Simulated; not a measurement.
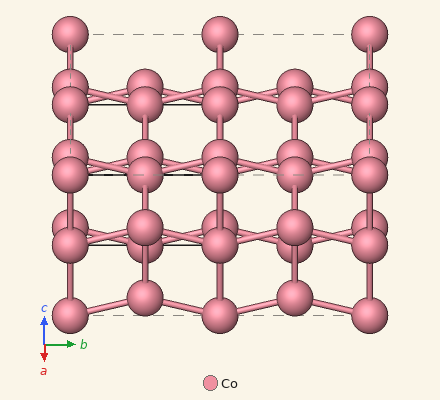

The structure, seen along [101]; the drawing may span several cells.

Structure (in its standard cell), coordinates from a relaxation with DFT PBEsol, scalar-relativistic, plane waves, PAW; the starting structure was generated, so it need not be a known form of this composition:

```cif
data_structure
_symmetry_space_group_name_H-M 'I4_1/amd:1'
_symmetry_Int_Tables_number 141
_cell_length_a 4.4278
_cell_length_b 4.4278
_cell_length_c 2.3519
_cell_angle_alpha 90.000
_cell_angle_beta 90.000
_cell_angle_gamma 90.000
_cell_volume 46.11
loop_
_atom_site_label
_atom_site_type_symbol
_atom_site_symmetry_multiplicity
_atom_site_Wyckoff_symbol
_atom_site_fract_x
_atom_site_fract_y
_atom_site_fract_z
_atom_site_occupancy
Co1 Co 4 a 0.00000 0.00000 0.00000 1
```

Q: Predict the [101] zone-axis pattern (200 kV, kinematic, B = 0.5 Å²).

A: The spots form a rectangular net whose two shortest vectors correspond to d = 2.21 Å and 2.08 Å, 90.0° apart. They are 0 2 0 and 1 0 -1. The pattern has symmetry 2mm. The lattice centring (I) removes all reflections that break h + k + l = 2n; a glide plane extinguishes reflections such as 2 -2 -2, 2 2 -2; reflections such as 2 0 -2, 2 -4 -2, 2 4 -2 are allowed by the space group but vanish because the atoms sit on special positions.

Strongest reflections with d > 0.80 Å, one of each family (|F|² from tabulated Gaussian fits of the electron scattering factors, times a small damping for the curvature of the Ewald sphere):

```json
{"hkl": "0 2 0", "d (Å)": "2.214", "I (strongest = 100)": "100"}
{"hkl": "1 0 -1", "d (Å)": "2.077", "I (strongest = 100)": "44"}
{"hkl": "1 2 -1", "d (Å)": "1.515", "I (strongest = 100)": "23"}
{"hkl": "0 4 0", "d (Å)": "1.107", "I (strongest = 100)": "21"}
{"hkl": "1 4 -1", "d (Å)": "0.977", "I (strongest = 100)": "7"}
```

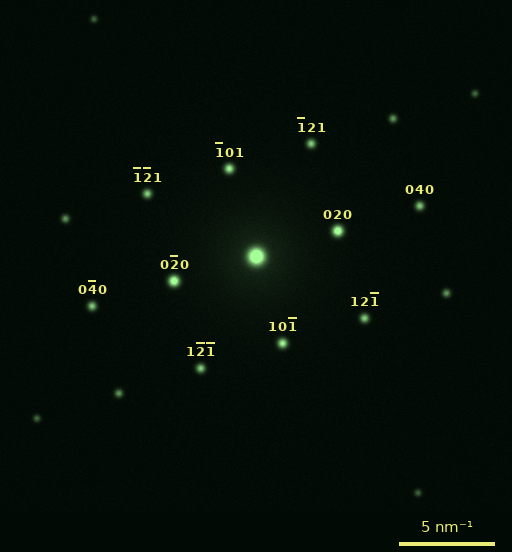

Calculated pattern, seen from the source side with [101] pointing towards the source.

Cost: the PBEsol cell relaxation behind this (2 atoms in its input) took 9.2 min (wall time) on one thread (processor not recorded). The program was a development build.
